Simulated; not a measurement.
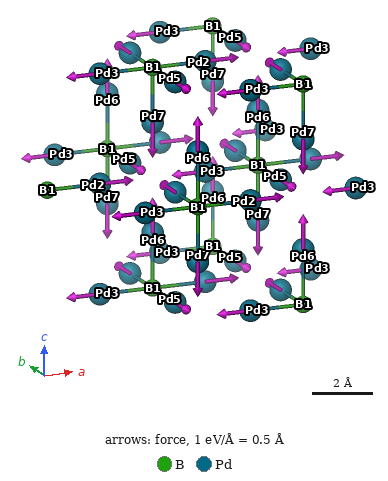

Starting geometry of solid BPd₆ (built on the random type) (coarse preliminary run) with the computed forces as purple arrows. A ball-and-stick model of the atoms within 5.8 Å of the atom that moves most (axes of the conventional cell (4 times the calculation's cell)), seen slightly off an axis. Lengths and directions refer to the drawn axes.

Case: random cell with space group Fm-3m (No. 225).

All numbers below come from an electronic-structure code, DFT PBE, scalar-relativistic, plane waves, PAW.

Input file:
```yaml
crystal:
  lattice:
    - [0.0, 3.866061184, 3.866061184]
    - [3.866061184, 0.0, 3.866061184]
    - [3.866061184, 3.866061184, 0.0]
  atoms:
    - { symbol: B, position: [0.0, 0.0, 0.0] }
    - { symbol: Pd, position: [0.75, 0.25, 0.25] }
    - { symbol: Pd, position: [0.25, 0.75, 0.75] }
    - { symbol: Pd, position: [0.25, 0.75, 0.25] }
    - { symbol: Pd, position: [0.75, 0.25, 0.75] }
    - { symbol: Pd, position: [0.25, 0.25, 0.75] }
    - { symbol: Pd, position: [0.75, 0.75, 0.25] }
basis:
  ecutwfc: 420
kpoints:
  mp_grid: { grid: [4, 4, 4] }
hamiltonian:
  xc: pbe
scf:
  occupations: { method: gaussian, width: 0.1 }
  lower_state_search: "off"
output:
  forces: true
  stress: true
  eigenvalues: true
relax:
  adjacent_minimum: "off"
  f_tol: 0.04
  max_steps: 70
  cell: { stress_tol: 0.4 }
```

Command:
```bash
dft run input.yaml --threads 1 --pin off --max-ram 2560MiB --backend cpu --events-out ev --progress --plain --runs-dir out
```

Is this structure relaxed? If not, where do the atoms go?

It isn't relaxed: the largest force vector, on Pd atoms, is 2.49 eV/Å. The atoms end up moving mostly along the starting forces (cosine between the two patterns 1.00). After 3 accepted moves (4 points after the start) the energy has fallen by 104 meV per atom. Largest force component: 2.5 eV/Å at the start, 0.027 eV/Å at the end. Pressure: 13.61 GPa at the start and −0.15 GPa at the end. The SCF was repeated once at an unchanged geometry on a basis and grid sized afresh for the cell, which shifted the energy by 0.6 meV per atom at most. The largest moves relative to the cell, 0.059 Å, are those of Pd2, Pd3, Pd4, Pd5, Pd6 and Pd7. Pd3 goes along −a. B stays in place. Cell: a = b = c 7.732 → 7.924 Å (+2.5 %). Volume +7.7 %. Near-neighbour distances that change, for instance: Pd2–Pd4 2.734 → 2.885 Å, B1–Pd2 1.933 → 2.040 Å, Pd2–Pd4 (another image) 2.734 → 2.718 Å. The space group stays Fm-3m (No. 225).

Timing: the PBE cell relaxation behind this (7 atoms in its input) took 26 s of wall time on one thread of Arm Neoverse V1, with a peak memory of 0.4 GiB. The host was shared with other jobs. The program was a development build.
